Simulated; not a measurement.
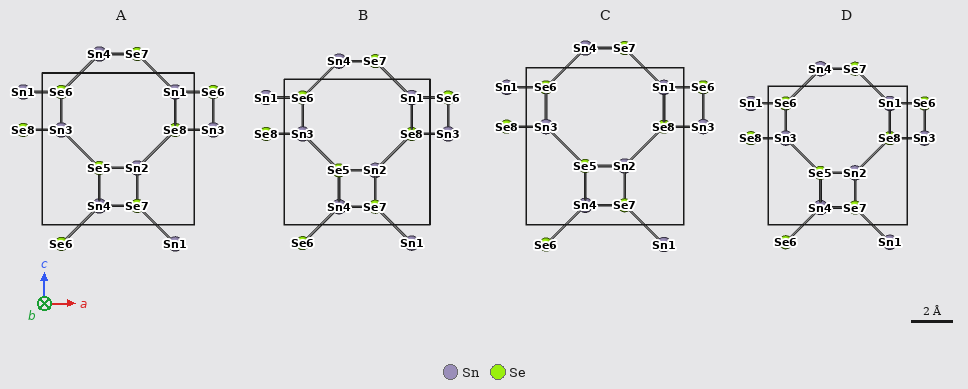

4 geometries from one relaxation of a crystal of SnSe (a generated structure, set up in P4_132) (coarse preliminary run), in shuffled order. The picture is a ball-and-stick view of the cell of the calculation, seen along the b axis.

These are results of an electronic-structure code, DFT PBE, scalar-relativistic, plane waves, PAW, not measurements. Set-up: plane-wave cutoff 420 eV; k-point mesh 4 × 4 × 4; occupations gaussian; smearing width 0.1 eV; no spin polarisation; cell and atoms relaxed; force threshold 0.04 eV/Å; at most 70 steps.

Question: Put them in the order of the run, from the start to the converged end.

Answer: D, B, A, C. They are steps 0, 1, 2, 6, at +518 meV per atom, +176 meV per atom, +34.4 meV per atom relative to the last. No atom moves by more than 0.005 Å relative to the cell. The volume changes by +45.3 %, with a = b = c 6.920 → 7.838 Å (+13.3 %). Near-neighbour distances that change, for instance: Sn1–Se6 2.447 → 2.771 Å. The space group stays P4_132 (No. 213). After 4 accepted moves (6 points after the start) the energy has fallen by 518 meV per atom. All forces vanish by symmetry, so only the cell relaxes. The pressure goes from 12.53 to 0.00 GPa. At 2 points the geometry stayed and the basis and grid were re-selected for the new cell (energy shift of 4.1 meV per atom at most each time).

Cost: the PBE cell relaxation behind this (8 atoms in its input) took 2.9 min (wall time) on one thread of Arm Neoverse V2, with a peak memory of 0.69 GiB. Command: `dft run input.yaml --threads 1 --pin off --max-ram 2560MiB --backend cpu --events-out ev --progress --plain --runs-dir out`. The host was shared, so the time is rough. The program was a development build.
